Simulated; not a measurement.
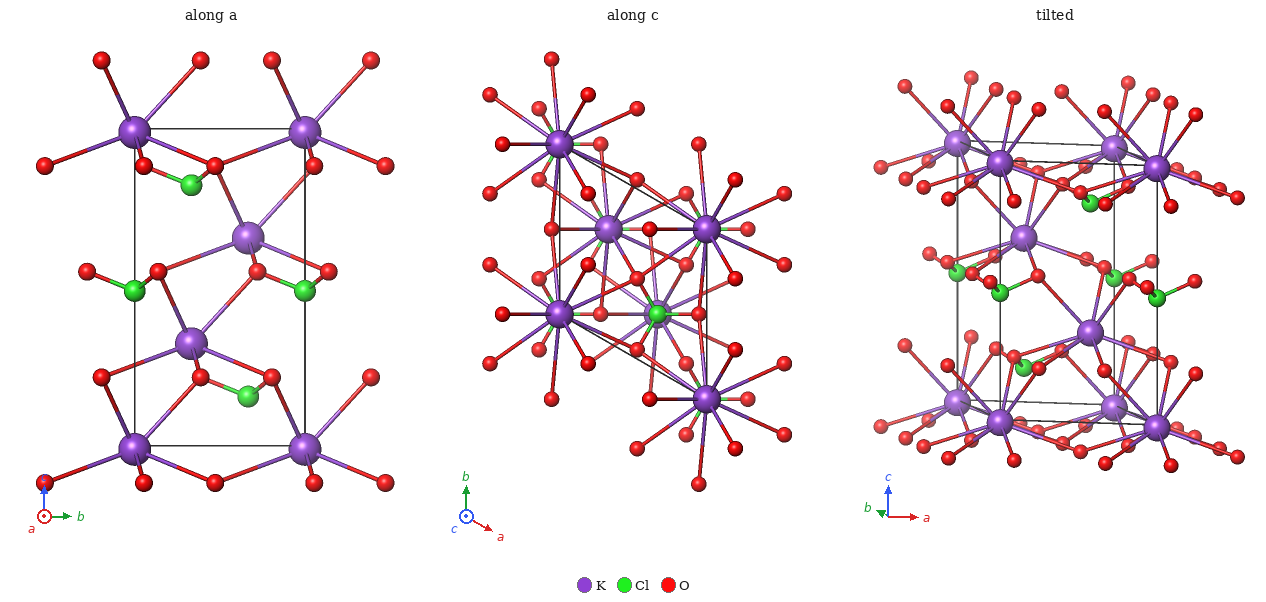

Crystal structure, ball-and-stick style, seen along the a axis, along the c axis and slightly off an axis. The wireframe shows the conventional unit cell. Some atoms of the next cells are drawn as well. Cell: a = 5.809 Å, b = 5.809 Å, c = 9.360 Å, α = 90.00°, β = 90.00°, γ = 120.00°.

Caption:

- Formula: KClO3.
- Space group: R3m (No. 160). Lattice: rhombohedral (trigonal R).
- Cell content 3 K, 3 Cl, 9 O; Z = 3.
- By contacts within bonding range, the coordination numbers are K 9, Cl 3 and O 4.

Provenance: a structure based on an entry of the Crystallography Open Database. Earlier steps of the study may have refined or changed the cell and positions. It went into a calculation with the program.

The run behind this (5 atoms in its input, 3 SCF iterations) took 11 s of wall time on one thread of Arm Neoverse V1, with a peak memory of 0.3 GiB. The host was shared, and the program was a development build.
